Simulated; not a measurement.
System: fluorite-type SiO2, space group Fm-3m, 3 atoms in the primitive cell, relaxed with r2SCAN; cubic a = 4.528 Å. Starting point: PBE, built-in PAW set, no spin polarisation, no spin-orbit coupling, 6×6×6 k mesh, 420 eV cutoff, fixed occupations. Many-body step: G0W0 with empty bands 37, screening cutoff 80 eV and frequency treatment contour deformation.

In PBE the smallest gap over these k points is 2.08 eV, with direct gaps of 2.08 eV at X, 3.96 eV at (0.00, 0.33, 0.33) and 4.51 eV at Γ.

Q: What does G0W0 give?

A: Over the k points that were corrected, the smallest gap goes from 2.08 eV in PBE (direct at X) to 3.37 eV in G0W0 (direct at X), a change of +1.29 eV (+62 %). Counted from the valence top, the lowest empty level moves by +1.29 eV at X, +1.37 eV at (0.00, 0.33, 0.33) and +1.39 eV at Γ; over the 9 points that were corrected the shifts run from +1.29 to +1.94 eV: a spread of 0.65 eV on a mean of 1.62 eV, so one scissor shift doesn't describe this level. Only two empty levels a point were corrected, so a higher one could drop under them. The top filled level also moves against the valence top, by −0.31 eV at Γ. Down to 4.3 eV under the top, the filled levels drop by about 0.12 eV more for each eV of depth, so the valence band is stretched by about 12 %.

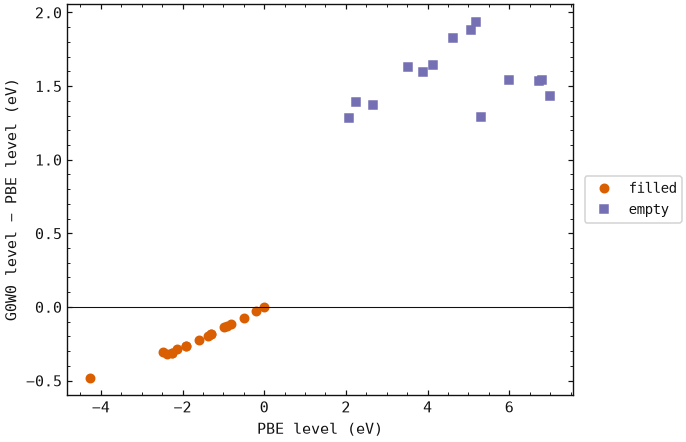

Change of each level from PBE to G0W0 against its PBE energy, both sets counted from their own valence top.

```csv
k point,PBE direct gap (eV),G0W0 direct gap (eV)
X,2.08,3.37
"(0.00, 0.33, 0.33)",3.96,5.52
Γ,4.51,6.21
```

The k mesh is thin for GW. The usual form of SiO2 is α-quartz. Bands, cutoffs and mesh are finite, so these values aren't at the basis limit.

Cost: the run behind this (3 atoms in its input) took 3.2 s on 2 threads of AMD EPYC 9R45 (Zen 5). Command: `dft run input.yaml --threads 2 --pin off --max-ram 3686MiB --backend cpu --events-out ev --progress --plain --runs-dir out`. The host was shared, so the time is rough. The program was a development build.
